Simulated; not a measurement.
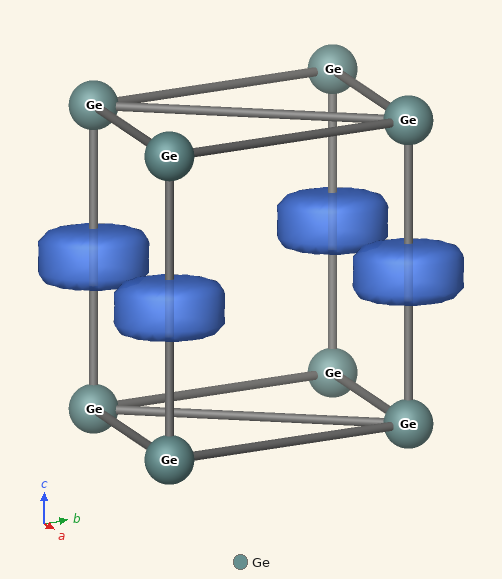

Figure. Ge. Isosurface of the ELF at 0.55 (blue), seen slightly off an axis. Only the valence region is drawn (cores and ρ < 0.01 e/Å³ removed). Sticks mark near contacts.

Space group P6/mmm; a structure generated by program, which may or may not match a known phase.

All numbers below come from DFT PBE, scalar-relativistic, plane waves, PAW.

> Identify the bonds, lone pairs and shells in this picture.

At this value the surface marks out one region between bonded Ge–Ge atoms, counted in one cell of 1 atoms. Any copies at cell faces, edges or corners count once. Profiles from the grid: Ge–Ge (2.69 Å): the ELF peaks at about 0.65 between the atoms. Ge–Ge (2.88 Å): the ELF is about 0.45 at the midpoint.

> Does the calculation give a band gap?

It has no gap at the Fermi level at this level of theory.

Cost: the PBE cell relaxation behind this took 47 s (wall time) on one thread of Arm Neoverse V2, with a peak memory of 0.44 GiB. The host was shared with other jobs. The program was a development build.
